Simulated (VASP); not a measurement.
# Run report: CaF2, single-point calculation

System: CaF2 (Fm-3m, 3 atoms in the cell).
Method: DFT, plane waves, PAW, settings varied from a r2SCAN run (VASP 6.6.1).

The structure was built on a prototype by a generator. The geometry comes from this level: r2SCAN (a point of a series of strains).

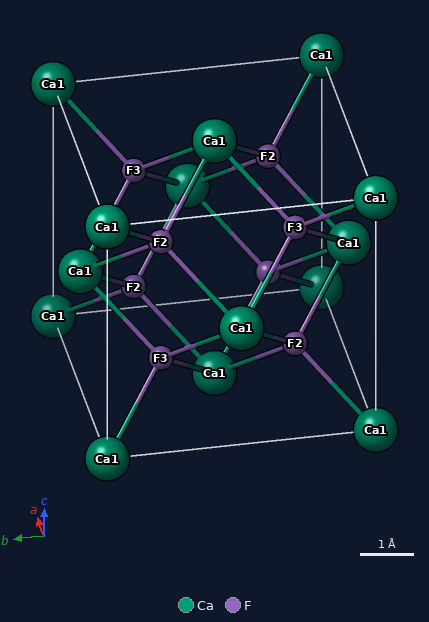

The structure as given in the input (ball-and-stick view of the cell 4 times as large as that of the calculation, set on its symmetry axes, seen at an oblique angle; atoms are numbered from 1 in the order of the input).

INCAR:
```
ENCUT = 520.000000
EDIFF = 1.00e-07
ALGO = Normal
PREC = Accurate
IBRION = -1
ISIF = 2
NBANDS = 19
NSW = 0
LASPH = .TRUE.
LCHARG = .FALSE.
LWAVE = .FALSE.
LREAL = .FALSE.
GGA = RP
ISMEAR = 0
SIGMA = 0.05
NELM = 94
```

KPOINTS:
```
KPOINTS created by Atomic Simulation Environment
0
Monkhorst-Pack
8 8 8
0 0 0
```

POSCAR:
```
Ca F
 1.0000000000000000
     0.0000000000000000    2.6108092543999999    2.6108092543999999
     2.6108092543999999    0.0000000000000000    2.6108092543999999
     2.6108092543999999    2.6108092543999999    0.0000000000000000
 Ca  F
   1   2
Cartesian
  0.0000000000000000  0.0000000000000000  0.0000000000000000
  1.3054046271999999  1.3054046271999999  1.3054046271999999
  3.9162138816000005  3.9162138816000005  3.9162138816000005
```

Run as:
```bash
mpirun -np 1 vasp_std
```

OSZICAR:
```
N       E                     dE             d eps       ncg     rms          rms(c)
DAV:   1     0.218589718660E+03    0.21859E+03   -0.13820E+04  2280   0.131E+03
DAV:   2    -0.619321984004E+01   -0.22478E+03   -0.21814E+03  2663   0.361E+02
DAV:   3    -0.168937280416E+02   -0.10701E+02   -0.10658E+02  2596   0.831E+01
DAV:   4    -0.172666174405E+02   -0.37289E+00   -0.37209E+00  3586   0.120E+01
DAV:   5    -0.172690176496E+02   -0.24002E-02   -0.24001E-02  2529   0.112E+00    0.815E+00
DAV:   6    -0.159180528232E+02    0.13510E+01   -0.51424E+00  2433   0.166E+01    0.286E+00
DAV:   7    -0.159397825468E+02   -0.21730E-01   -0.13882E-01  2622   0.363E+00    0.170E+00
DAV:   8    -0.159872748741E+02   -0.47492E-01   -0.60835E-02  2389   0.250E+00    0.242E-01
DAV:   9    -0.159906481416E+02   -0.33733E-02   -0.97327E-03  2612   0.834E-01    0.140E-01
DAV:  10    -0.159918468073E+02   -0.11987E-02   -0.20976E-03  2369   0.370E-01    0.272E-02
DAV:  11    -0.159919942718E+02   -0.14746E-03   -0.29799E-04  2504   0.125E-01    0.886E-03
DAV:  12    -0.159920040285E+02   -0.97567E-05   -0.12446E-05  2859   0.360E-02    0.296E-03
DAV:  13    -0.159920064967E+02   -0.24682E-05   -0.61417E-06  2391   0.185E-02    0.154E-03
DAV:  14    -0.159920065312E+02   -0.34466E-07   -0.25051E-07  2503   0.379E-03
   1 F= -.15992007E+02 E0= -.15992007E+02  d E =-.242969E-16
```

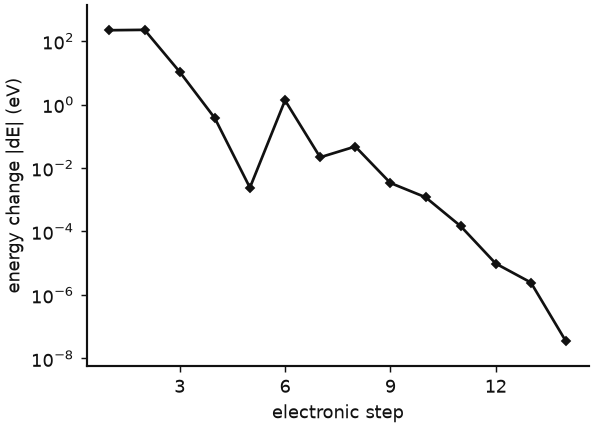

Convergence of the self-consistent field: energy change |dE| against the electronic step. It takes 14 electronic steps. The density is held fixed in the first few steps, and dE rises again when its update begins.

Parts of OUTCAR:
```
k-points           NKPTS =     60   k-points in BZ     NKDIM =     60   number of bands    NBANDS=     19

   NELECT =      24.0000    total number of electrons

   dimension x,y,z NGX =    28 NGY =   28 NGZ =   28
   dimension x,y,z NGXF=    56 NGYF=   56 NGZF=   56

  energy-cutoff  :      520.00
  volume of cell :       35.59
      direct lattice vectors                 reciprocal lattice vectors
     0.000000000  2.610809254  2.610809254    -0.191511501  0.191511501  0.191511501
     2.610809254  0.000000000  2.610809254     0.191511501 -0.191511501  0.191511501
     2.610809254  2.610809254  0.000000000     0.191511501  0.191511501 -0.191511501

 k-points in reciprocal lattice and weights: KPOINTS created by Atomic Simulation Env
   0.06250000  0.06250000  0.06250000       0.004
   0.18750000  0.06250000  0.06250000       0.012
   0.31250000  0.06250000  0.06250000       0.012
   0.43750000  0.06250000  0.06250000       0.012
  -0.43750000  0.06250000  0.06250000       0.012
  -0.31250000  0.06250000  0.06250000       0.012
  -0.18750000  0.06250000  0.06250000       0.012
  -0.06250000  0.06250000  0.06250000       0.012
   0.18750000  0.18750000  0.06250000       0.012
   0.31250000  0.18750000  0.06250000       0.023
   0.43750000  0.18750000  0.06250000       0.023
  -0.43750000  0.18750000  0.06250000       0.023
  -0.31250000  0.18750000  0.06250000       0.023
  -0.18750000  0.18750000  0.06250000       0.023
  -0.06250000  0.18750000  0.06250000       0.023
   0.31250000  0.31250000  0.06250000       0.012
   0.43750000  0.31250000  0.06250000       0.023
  -0.43750000  0.31250000  0.06250000       0.023
  -0.31250000  0.31250000  0.06250000       0.023
  -0.18750000  0.31250000  0.06250000       0.023
  -0.06250000  0.31250000  0.06250000       0.023
   0.43750000  0.43750000  0.06250000       0.012
  -0.43750000  0.43750000  0.06250000       0.023
  -0.31250000  0.43750000  0.06250000       0.023
  -0.18750000  0.43750000  0.06250000       0.023
  -0.06250000  0.43750000  0.06250000       0.023
  -0.43750000 -0.43750000  0.06250000       0.012
  -0.31250000 -0.43750000  0.06250000       0.023
  -0.18750000 -0.43750000  0.06250000       0.023
  -0.31250000 -0.31250000  0.06250000       0.012
  -0.18750000 -0.31250000  0.06250000       0.023
  -0.18750000 -0.18750000  0.06250000       0.012
   0.18750000  0.18750000  0.18750000       0.004
   0.31250000  0.18750000  0.18750000       0.012
   0.43750000  0.18750000  0.18750000       0.012
  -0.43750000  0.18750000  0.18750000       0.012
  -0.31250000  0.18750000  0.18750000       0.012
  -0.18750000  0.18750000  0.18750000       0.012
   0.31250000  0.31250000  0.18750000       0.012
   0.43750000  0.31250000  0.18750000       0.023
  -0.43750000  0.31250000  0.18750000       0.023
  -0.31250000  0.31250000  0.18750000       0.023
  -0.18750000  0.31250000  0.18750000       0.023
   0.43750000  0.43750000  0.18750000       0.012
  -0.43750000  0.43750000  0.18750000       0.023
  -0.31250000  0.43750000  0.18750000       0.023
  -0.18750000  0.43750000  0.18750000       0.023
  -0.43750000 -0.43750000  0.18750000       0.012
  -0.31250000 -0.43750000  0.18750000       0.023
  -0.31250000 -0.31250000  0.18750000       0.012
   0.31250000  0.31250000  0.31250000       0.004
   0.43750000  0.31250000  0.31250000       0.012
  -0.43750000  0.31250000  0.31250000       0.012
  -0.31250000  0.31250000  0.31250000       0.012
   0.43750000  0.43750000  0.31250000       0.012
  -0.43750000  0.43750000  0.31250000       0.023
  -0.31250000  0.43750000  0.31250000       0.023
  -0.43750000 -0.43750000  0.31250000       0.012
   0.43750000  0.43750000  0.43750000       0.004
  -0.43750000  0.43750000  0.43750000       0.012

 E-fermi :   0.2531

 k-point     1 :       0.0625    0.0625    0.0625
  band No.  band energies     occupation
      1     -35.5562      2.00000
      2     -20.3941      2.00000
      3     -19.4220      2.00000
      4     -16.4258      2.00000
      5     -16.4258      2.00000
      6     -16.4013      2.00000
      7      -2.5094      2.00000
      8      -2.5094      2.00000
      9      -2.4863      2.00000
     10      -0.3122      2.00000
     11      -0.2799      2.00000
     12      -0.2799      2.00000
     13       8.5876      0.00000
     14       9.7745      0.00000
     15       9.7745      0.00000
     16      12.3004      0.00000
     17      12.3360      0.00000
     18      12.3360      0.00000
     19      18.2553      0.00000

 k-point     2 :       0.1875    0.0625    0.0625
  band No.  band energies     occupation
      1     -35.5434      2.00000
      2     -20.4601      2.00000
      3     -19.4956      2.00000
      4     -16.4417      2.00000
      5     -16.4342      2.00000
      6     -16.2937      2.00000
      7      -2.4421      2.00000
      8      -2.3707      2.00000
      9      -2.2385      2.00000
     10      -0.6196      2.00000
     11      -0.4502      2.00000
     12      -0.2681      2.00000
     13       9.1099      0.00000
     14       9.8084      0.00000
     15       9.8686      0.00000
     16      12.0785      0.00000
     17      12.2537      0.00000
     18      12.2744      0.00000
     19      17.5889      0.00000

 k-point     3 :       0.3125    0.0625    0.0625
  band No.  band energies     occupation
      1     -35.5184      2.00000
      2     -20.5459      2.00000
      3     -19.6870      2.00000
      4     -16.4593      2.00000
      5     -16.4557      2.00000
      6     -16.0776      2.00000
      7      -2.2495      2.00000
      8      -2.1039      2.00000
      9      -1.7924      2.00000
     10      -1.0619      2.00000
     11      -0.7058      2.00000
     12      -0.4258      2.00000
     13       9.7956      0.00000
     14       9.9161      0.00000
     15      10.1508      0.00000
     16      11.8232      0.00000
     17      12.1373      0.00000
     18      12.1839      0.00000
     19      16.4351      0.00000

 k-point     4 :       0.4375    0.0625    0.0625
  band No.  band energies     occupation
      1     -35.4960      2.00000
      2     -20.5710      2.00000
      3     -19.9118      2.00000
      4     -16.4862      2.00000
      5     -16.4665      2.00000
      6     -15.8694      2.00000
      7      -2.0323      2.00000
      8      -1.8490      2.00000
      9      -1.4328      2.00000
     10      -1.3611      2.00000
     11      -0.9085      2.00000
     12      -0.6525      2.00000
     13       9.9338      0.00000
     14      10.0281      0.00000
     15      10.5859      0.00000
     16      11.7414      0.00000
     17      12.0101      0.00000
     18      12.2570      0.00000
     19      15.7441      0.00000

 k-point     5 :      -0.4375    0.0625    0.0625
  band No.  band energies     occupation
      1     -35.4892      2.00000
      2     -20.5658      2.00000
      3     -19.9913      2.00000
      4     -16.4993      2.00000
      5     -16.4666      2.00000
      6     -15.8043      2.00000
      7      -1.9072      2.00000
      8      -1.8282      2.00000
      9      -1.5211      2.00000
     10      -1.2461      2.00000
     11      -0.8767      2.00000
     12      -0.8176      2.00000
     13       9.9413      0.00000
     14      10.0890      0.00000
     15      10.7077      0.00000
     16      11.6996      0.00000
     17      11.9654      0.00000
     18      12.2635      0.00000
     19      15.6643      0.00000

 [... the levels of 54 k-points are left out ...]

 k-point    60 :      -0.4375    0.4375    0.4375
  band No.  band energies     occupation
      1     -35.4860      2.00000
      2     -20.5398      2.00000
      3     -20.0599      2.00000
      4     -16.5058      2.00000
      5     -16.3929      2.00000
      6     -15.8400      2.00000
      7      -2.0966      2.00000
      8      -1.7389      2.00000
      9      -1.6906      2.00000
     10      -1.0410      2.00000
     11      -0.9524      2.00000
     12      -0.6065      2.00000
     13       9.7083      0.00000
     14      10.1322      0.00000
     15      10.7353      0.00000
     16      11.5425      0.00000
     17      11.9485      0.00000
     18      12.7917      0.00000
     19      15.8052      0.00000

  Total        5.2906178      5.2906178      5.2906178      0.0000000      0.0000000      0.0000000
  in kB      238.1560103    238.1560103    238.1560103      0.0000000      0.0000000      0.0000000
  external PRESSURE =     238.1560103 kB  Pullay stress =       0.0000000 kB

 POSITION                                       TOTAL-FORCE (eV/Angst)
 -----------------------------------------------------------------------------------
      0.00000      0.00000      0.00000         0.000000     -0.000000      0.000000
      1.30540      1.30540      1.30540        -0.000000     -0.000000     -0.000000
      3.91621      3.91621      3.91621         0.000000      0.000000      0.000000
 -----------------------------------------------------------------------------------
    total drift:                                0.000000      0.000000      0.000000

  FREE ENERGIE OF THE ION-ELECTRON SYSTEM (eV)
  ---------------------------------------------------
  free  energy   TOTEN  =       -15.9920065312 eV

  energy  without entropy=      -15.9920065312  energy(sigma->0) =      -15.99200653
```

Key numbers:

```json
{"quantity": "outcome", "value": "converged"}
{"quantity": "space group (tolerance 0.01 Å)", "value": "Fm-3m (225)"}
{"quantity": "electrons treated", "value": "24"}
{"quantity": "free energy", "value": "−15.9920 eV"}
{"quantity": "Fermi energy", "value": "0.253 eV"}
{"quantity": "band gap", "value": "8.61 eV"}
{"quantity": "pressure", "value": "23.82 GPa"}
{"quantity": "largest force (length of the vector)", "value": "under 0.001 eV/Å"}
{"quantity": "hardware", "value": "1 CPU thread, shared host"}
{"quantity": "wall time", "value": "17 s"}
{"quantity": "peak memory", "value": "0.18 GiB"}
```

Notes:

Settings chosen away from the usual ones: GGA = RP; METAGGA = null; ISMEAR = 0; SIGMA = 0.05; NELM = 94. The cell is under a pressure of 24 GPa at this level, so it is not at its equilibrium volume.

Hardware used: one MPI rank of Intel Xeon 6975P-C. The machine was shared with other jobs.
